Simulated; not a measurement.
# Cd2TeSe: single-point calculation

- system: Cd2TeSe (R3m, 4 atoms in the cell)
- method: independent-particle optics of PBE bands, plane waves, PAW

The structure was built on a prototype by a generator; it need not be a known phase. The run did not end well. The geometry comes from this level: r2SCAN. It belongs to a series of runs on one base structure; here: scissors to the HSE06 direct gap. Figures and captions count atoms from 1; the log counts them from 0 in places.

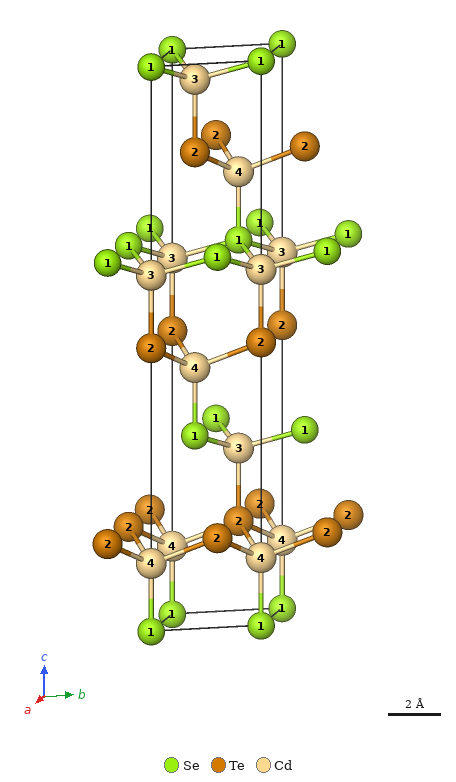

The input geometry (ball-and-stick view of the cell 3 times as large as that of the calculation, set on its symmetry axes, seen slightly off an axis; bonded neighbours outside the cell are drawn too; atoms are numbered from 1 in the order of the input). An atom can appear more than once, as a periodic image. Near neighbours in the periodic cell (some may lie outside the picture): Se has 4 Cd at 2.65 to 2.71 Å; Te has 4 Cd at 2.80 to 2.84 Å; Cd has 3 Se at 2.71 Å and 1 Te at 2.84 Å; Cd has 1 Se at 2.65 Å and 3 Te at 2.80 Å.

**The input**
```yaml
crystal:
  lattice:
    - [2.2453169404, 1.2963343399, 7.3300525333]
    - [-2.2453169404, 1.2963343399, 7.3300525333]
    - [0.0, -2.5926686799, 7.3300525333]
  atoms:
    - { symbol: Se, position: [-0.0009298832, -0.0009298832, -0.0009298832] }
    - { symbol: Te, position: [0.5010622535, 0.5010622535, 0.5010622535] }
    - { symbol: Cd, position: [0.6301314978, 0.6301314978, 0.6301314978] }
    - { symbol: Cd, position: [0.1197361319, 0.1197361319, 0.1197361319] }
kpoints:
  mp_grid: { grid: [6, 6, 6] }
hamiltonian:
  xc: pbe
scf:
  occupations: { method: fixed }
output:
  optics:
    e_range: [0, 12]
    de: 0.05
    sigma: 0.1
    bands: { spectra_wanted_up_to: 12 }
    scissors: 0.831
```

Machine: 4 threads of Arm Neoverse V1, 24 GiB of memory available, shared host.

Launched with:
```bash
dft run input.yaml --threads 4 --pin off --max-ram 3686MiB --backend cpu --events-out ev --progress --plain --runs-dir out
```

**Output**
```
basis.fft_grid_basis auto: the FFT boxes are laid along the combinations [[1, 0, -1], [0, 1, -1], [0, 0, 1]] of the cell's own vectors, 4.491, 4.491 and 7.775 Å long. The dense box has 32×32×54 points. Along the cell's own vectors, as sized, it would have 54×54×54, 2.85 times as many. Of the 6 symmetry operations that the crystal satisfies within crystal.symmetry.tolerance (time reversal apart; of a slab, those that keep its plane) the dense box along the cell's own vectors carries 6, and the one as laid loses 4 of those. basis.fft_grid_basis: typed keeps the cell's own vectors: state it where this run's energies or levels are differenced outside the engine with another run's, or held beside a run that keeps those vectors.
Engine: dft, aarch64-unknown-linux-gnu
Pseudopotentials: kind: paw
Pseudopotential: Se, paw, valence charge 16, recommended cutoff 420 eV (normal), Se.paw
Pseudopotential: Te, paw, valence charge 16, recommended cutoff 420 eV (normal), Te.paw
Pseudopotential: Cd, paw, valence charge 20, recommended cutoff 420 eV (normal), Cd.paw
Functional definition: PBE
  parameter kappa = 0.804
  parameter beta = 0.06672455060314922
  exchange = pbe_x(kappa = kappa, mu = beta*pi^2/3)
  correlation = pbe_c(beta = beta)
Crystal: 4 atoms, lattice volume = 128.013 Å³
Basis set: ecut = 420 eV, 2467 PW (Γ), FFT grids on a1−a3, a2−a3, a3
Bands: 44, of which v1, the nominal top of the filled ones, is band 36 counted from 1 (35 counted from 0)
Symmetry: 6 space group operations
Space group: R3m (ITA 160), of the structure as read, at distance tolerance 5.0e-5 Å
k-points: 32 of 216 (time reversal used)
Non-local potential: Se, projectors of the file, l = 0: 2, l = 1: 2, l = 2: 3, l = 3: 1
Non-local potential: Te, projectors of the file, l = 0: 2, l = 1: 2, l = 2: 2, l = 3: 2
Non-local potential: Cd, projectors of the file, l = 0: 3, l = 1: 2, l = 2: 2, l = 3: 1
PAW form: soft (Blöchl's): semilocal exchange-correlation on the pseudo side does not see the compensation charge
PAW one-centre angular grid: Se, 590 points (default); XC on 64 Gauss nodes
PAW one-centre angular grid: Te, 590 points (default); XC on 64 Gauss nodes
PAW one-centre angular grid: Cd, 590 points (default); XC on 64 Gauss nodes
Initial density: superposition of atomic densities (neutral atoms: chi_scale 0, normalization atom), corrected by the library's trained network
Initial wavefunctions: pseudopotential atomic-orbital guess
Functional: x = pbe(κ = 0.804, μ = 0.2195149727645171), c = pbe(β = 0.06672455060314922)
SCF iter   1: F=—  HF=-28960.046979 eV  |F-HF|=—  |Δ(HF+E_count)|=         —  Δρ=1.18e-3  dr2=3.89e-3  ethr=1.77e-3  ⟨swp⟩=5.0  Hψ=4394  notcnv=0  defer=187
preconditioner: auto → Resta (q_TF=auto, 2.479 Å⁻¹)  ε∞=3.9  [insulator: Δε(μ)=0.197 eV  Ē_g=11.636 eV  n_scr=28 (ndim 8)  ℏωp=19.7 eV  f_vac=0.204  ε∞_Penn≈3.9]
SCF iter   2: F=—  HF=-28960.047110 eV  |F-HF|=—  |Δ(HF+E_count)|=   1.32e-4  Δρ=6.46e-4  dr2=1.11e-3  ethr=5.41e-6  ⟨swp⟩=2.5  Hψ=2341  notcnv=0  defer=192
SCF iter   3: F=—  HF=-28960.047121 eV  |F-HF|=—  |Δ(HF+E_count)|=   1.11e-5  Δρ=2.64e-4  dr2=8.00e-5  ethr=1.55e-6  ⟨swp⟩=2.0  Hψ=1956  notcnv=0  defer=192
SCF iter   4: F=—  HF=-28960.047155 eV  |F-HF|=—  |Δ(HF+E_count)|=   3.32e-5  Δρ=1.01e-4  dr2=1.95e-5  ethr=1.11e-7  ⟨swp⟩=2.0  Hψ=2116  notcnv=0  defer=182
SCF iter   5: F=—  HF=-28960.047170 eV  |F-HF|=—  |Δ(HF+E_count)|=   1.49e-5  Δρ=3.45e-5  dr2=2.66e-6  ethr=2.70e-8  ⟨swp⟩=2.0  Hψ=1894  notcnv=0  defer=126
SCF iter   6: F=—  HF=-28960.047180 eV  |F-HF|=—  |Δ(HF+E_count)|=   1.04e-5  Δρ=1.05e-5  dr2=1.68e-7  ethr=3.69e-9  ⟨swp⟩=2.0  Hψ=1908  notcnv=0  defer=86
SCF iter   7: F=—  HF=-28960.047180 eV  |F-HF|=—  |Δ(HF+E_count)|=   4.14e-7  Δρ=3.62e-6  dr2=2.45e-8  ethr=2.33e-10  ⟨swp⟩=2.0  Hψ=2228  notcnv=0  defer=86
SCF iter   8: F=—  HF=-28960.047180 eV  |F-HF|=—  |Δ(HF+E_count)|=   1.84e-8  Δρ=1.54e-6  dr2=3.73e-9  ethr=3.41e-11  ⟨swp⟩=2.0  Hψ=2228  notcnv=0  defer=86
SCF iter   9: F=—  HF=-28960.047180 eV  |F-HF|=—  |Δ(HF+E_count)|=   3.76e-9  Δρ=3.46e-7  dr2=2.50e-10  ethr=5.17e-12  ⟨swp⟩=2.0  Hψ=2228  notcnv=0  defer=86
SCF iter  10: F=—  HF=-28960.047180 eV  |F-HF|=—  |Δ(HF+E_count)|=  5.31e-10  Δρ=1.66e-7  dr2=5.10e-11  ethr=1.00e-12  ⟨swp⟩=2.0  Hψ=2183  notcnv=0  defer=86
SCF iter  11: F=—  HF=-28960.047180 eV  |F-HF|=—  |Δ(HF+E_count)|=  9.46e-11  Δρ=9.07e-8  dr2=1.02e-11  ethr=1.00e-12  ⟨swp⟩=9.6  Hψ=6498  notcnv=0
SCF iter  12: F=-28960.047180 eV  HF=-28960.047180 eV  |F-HF|=0.00e0  |Δ(HF+E_count)|=  7.28e-12  Δρ=2.57e-8  dr2=8.99e-13  ethr=1.00e-12  ⟨swp⟩=3.0  Hψ=2893  notcnv=0
SCF 1 converged in 12 iterations: F = -28960.047180 eV  dr2 = 8.99e-13
  greatest PAW one-centre occupation: 1.000 electrons in one spin orbital (limit 2), on the Cd atom at site 3 (counted from 0), in its partial waves of l = 0
```

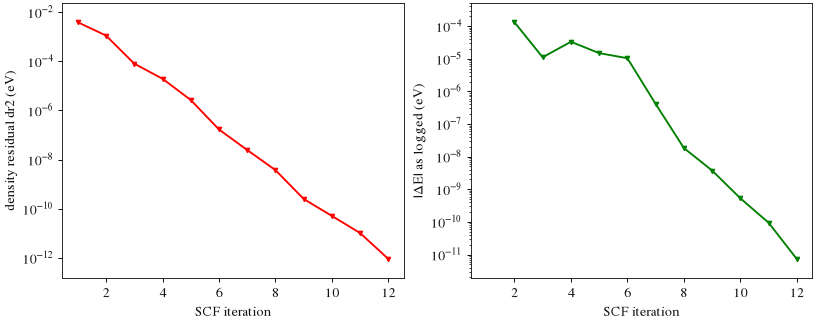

Convergence of the self-consistent field: density residual dr2 and size of the energy change against the SCF iteration. The run ended after 12 iterations.

```
NSCF: frozen V_eff on 32 k-points
Optics k sum: 0 of 32 k-points
Optics k sum: 2 of 32 k-points
Optics k sum: 4 of 32 k-points
Optics k sum: 5 of 32 k-points
Optics k sum: 7 of 32 k-points
Optics k sum: 8 of 32 k-points
Optics k sum: 10 of 32 k-points
Optics k sum: 12 of 32 k-points
Optics k sum: 13 of 32 k-points
Optics k sum: 15 of 32 k-points
Optics k sum: 16 of 32 k-points
Optics k sum: 18 of 32 k-points
Optics k sum: 20 of 32 k-points
Optics k sum: 21 of 32 k-points
Optics k sum: 23 of 32 k-points
Optics k sum: 24 of 32 k-points
Optics k sum: 26 of 32 k-points
Optics k sum: 28 of 32 k-points
Optics k sum: 29 of 32 k-points
Optics k sum: 31 of 32 k-points
Optics k sum: 32 of 32 k-points
Optics k sum: 0 of 32 k-points
Optics k sum: 2 of 32 k-points
Optics k sum: 4 of 32 k-points
Optics k sum: 5 of 32 k-points
Optics k sum: 7 of 32 k-points
Optics k sum: 8 of 32 k-points
Optics k sum: 10 of 32 k-points
Optics k sum: 12 of 32 k-points
Optics k sum: 13 of 32 k-points
Optics k sum: 15 of 32 k-points
Optics k sum: 16 of 32 k-points
Optics k sum: 18 of 32 k-points
Optics k sum: 20 of 32 k-points
Optics k sum: 21 of 32 k-points
Optics k sum: 23 of 32 k-points
Optics k sum: 24 of 32 k-points
Optics k sum: 26 of 32 k-points
Optics k sum: 28 of 32 k-points
Optics k sum: 29 of 32 k-points
Optics k sum: 31 of 32 k-points
Optics k sum: 32 of 32 k-points
Optics k sum: 0 of 32 k-points
```

**Outcome**

| quantity | value |
| --- | --- |
| outcome | stopped at the time limit |
| space group (tolerance 0.01 Å) | R3m (160) |
| wall time | 4 min (CPU time 9.3 min) |
| peak memory | 1.2 GiB |

**Diagnosis**

The run was cut off by its time limit, so the output is incomplete.
